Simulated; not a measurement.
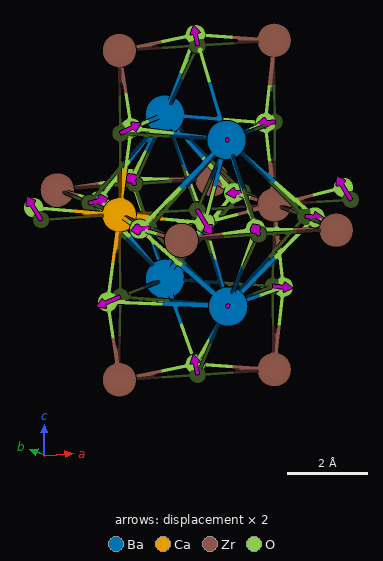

A relaxation of a defect cell of composition Ba8CaZr7O24. The starting structure is drawn faded, the final one solid; purple arrows show the displacements, 2 times their true length.

The picture is a ball-and-stick view of the atoms within 5.0 Å of the atom that moves most (axes of the cell of the calculation (origin shifted)), seen slightly off an axis.

Level of theory: DFT, PBEsol, PAW, plane waves.

The input:
```yaml
crystal:
  lattice:
    - [8.361961, 0.000000, 0.000000]
    - [0.000000, 8.361961, 0.000000]
    - [0.000000, 0.000000, 8.361961]
  atoms:
    - { symbol: Ba, position: [0.998647, 0.998763, 0.997318] }
    - { symbol: Ba, position: [0.998957, 0.000149, 0.498881] }
    - { symbol: Ba, position: [0.996294, 0.497657, 0.996501] }
    - { symbol: Ba, position: [0.998827, 0.503956, 0.499972] }
    - { symbol: Ba, position: [0.497339, 0.000298, 0.000126] }
    - { symbol: Ba, position: [0.499379, 0.997327, 0.500932] }
    - { symbol: Ba, position: [0.501880, 0.499377, 0.002243] }
    - { symbol: Ba, position: [0.498869, 0.497173, 0.500749] }
    - { symbol: Ca, position: [0.249926, 0.247954, 0.251966], spin: 0.286 }
    - { symbol: Zr, position: [0.248591, 0.248640, 0.748444] }
    - { symbol: Zr, position: [0.251130, 0.747163, 0.249673] }
    - { symbol: Zr, position: [0.248640, 0.747707, 0.749420] }
    - { symbol: Zr, position: [0.752490, 0.252772, 0.250347] }
    - { symbol: Zr, position: [0.748359, 0.250471, 0.748541] }
    - { symbol: Zr, position: [0.752909, 0.748280, 0.251916] }
    - { symbol: Zr, position: [0.751239, 0.751892, 0.749998] }
    - { symbol: O, position: [0.252087, 0.246397, 0.002017], spin: 0.286 }
    - { symbol: O, position: [0.253834, 0.250855, 0.496981], spin: 0.286 }
    - { symbol: O, position: [0.249503, 0.747115, 0.997232] }
    - { symbol: O, position: [0.254696, 0.749116, 0.494852] }
    - { symbol: O, position: [0.747245, 0.255951, 0.002381] }
    - { symbol: O, position: [0.753206, 0.253065, 0.500977] }
    - { symbol: O, position: [0.754647, 0.748761, 0.995241] }
    - { symbol: O, position: [0.750136, 0.747936, 0.499216] }
    - { symbol: O, position: [0.999335, 0.253275, 0.249243], spin: 0.286 }
    - { symbol: O, position: [0.001050, 0.251825, 0.747514] }
    - { symbol: O, position: [0.999542, 0.749706, 0.254252] }
    - { symbol: O, position: [0.002940, 0.751630, 0.752103] }
    - { symbol: O, position: [0.502789, 0.252335, 0.249188], spin: 0.286 }
    - { symbol: O, position: [0.503018, 0.248759, 0.748853] }
    - { symbol: O, position: [0.500495, 0.751268, 0.251943] }
    - { symbol: O, position: [0.497994, 0.750620, 0.750894] }
    - { symbol: O, position: [0.247784, 0.002517, 0.248835], spin: 0.286 }
    - { symbol: O, position: [0.250952, 0.998322, 0.750516] }
    - { symbol: O, position: [0.251852, 0.494718, 0.248230], spin: 0.286 }
    - { symbol: O, position: [0.252624, 0.499163, 0.749197] }
    - { symbol: O, position: [0.750699, 0.002439, 0.252748] }
    - { symbol: O, position: [0.745251, 0.998353, 0.748875] }
    - { symbol: O, position: [0.748792, 0.499897, 0.250929] }
    - { symbol: O, position: [0.749335, 0.498309, 0.745397] }
  symmetry: { detect: false }
kpoints:
  mp_grid: { grid: [1, 1, 1], shift: [0.25, 0.25, 0.25] }
hamiltonian:
  xc: pbesol
magnetization:
  spin_polarized: true
scf:
  occupations: { method: fermi_dirac, width: 0.01 }
relax:
  f_tol: 0.03
  max_steps: 80
  escape_saddle: false
  adjacent_minimum: "off"
output:
  forces: true
  eigenvalues: true
  populations: true
```

Command:
```bash
dft run in.yaml --threads 8 --pin off --max-ram 118750MiB --runs-dir r --events-out ev --progress --plain --backend cuda --devices 0, --max-vram 170GiB
```

What happened in the run?

O29 moves most: 0.43 Å along [1 −3 −3]. Largest moves by element: O 0.43 Å, Ba 0.06 Å, Zr 0.03 Å, Ca 0.02 Å. The cell stays as it was. Near-neighbour distances that change, for instance: Ba8–O29 2.936 → 3.380 Å, Ba5–O29 2.963 → 2.603 Å, Ba5–O17 2.905 → 3.200 Å, Ba5–O33 2.946 → 3.214 Å. Bond angles that change, for instance: Ca9–O29–Zr13 178.7° → 157.9°, Ba6–O29–Ba7 179.2° → 162.8°, Zr10–O30–Zr14 179.6° → 164.8°. The energy falls by 1.429 eV per cell of the calculation in 15 geometry steps. The largest force component goes from 3.3 to 0.019 eV/Å. The forces were under the threshold at step 8 (counted from 0), but the run went on from there. Cost: 17 s on 1 × NVIDIA GB200 with 8 threads of Arm Neoverse-V2, peak memory 1.8 GiB.

Limits of the set-up: the periodic images lie only 8.4 Å apart, so the values are limited by the cell's size.
